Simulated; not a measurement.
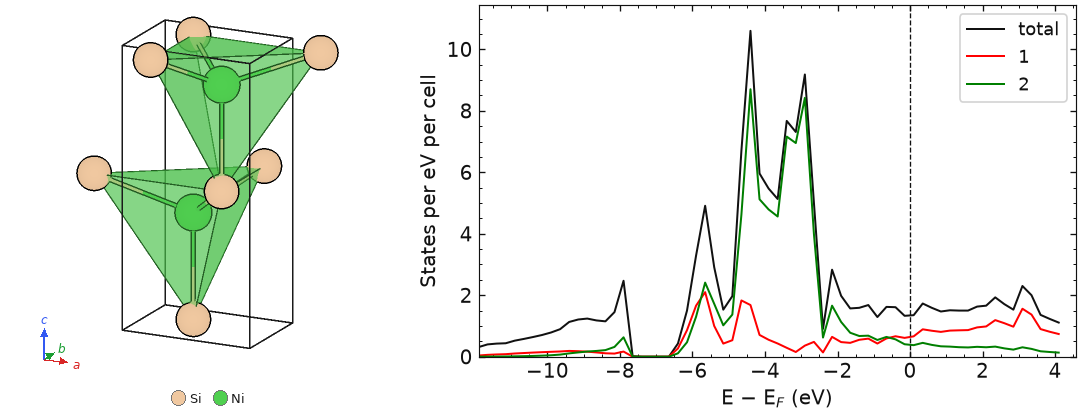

Density of states, beside the structure. Energies are counted from the Fermi level. The partial curves are projected on Löwdin-orthogonalised atomic shells.

System: SiNi, space group P6_3mc (No. 186), 4 atoms in the cell, a structure borrowed from another compound.

Method: DFT with PBE, PAW plane waves, no spin polarisation, 12×12×7 k mesh, 420 eV cutoff, Fermi-Dirac smearing of 0.044 eV.

Q: Assign each number in the legend. The candidates: Ni 3d, Si 3p.

A: 1 is Si 3p; 2 is Ni 3d.

Q: Metal or insulator, and how many states lie at the Fermi level?

A: It is a metal. The density of states at the Fermi level is about 1.3 per eV and cell (mean within 0.25 eV), or 0.34 per atom.

The run has no spin polarisation, so a magnetic state may lie lower. The structure was built from a prototype or by substitution, so it need not be a known phase. The atoms aren't at rest in this cell (largest force 0.4 eV/Å), so the relaxed material can differ. The cell is at 74 GPa in this functional.

The run behind this (4 atoms in its input) took 43 s (wall time) on one thread (processor not recorded). The program was a development build.
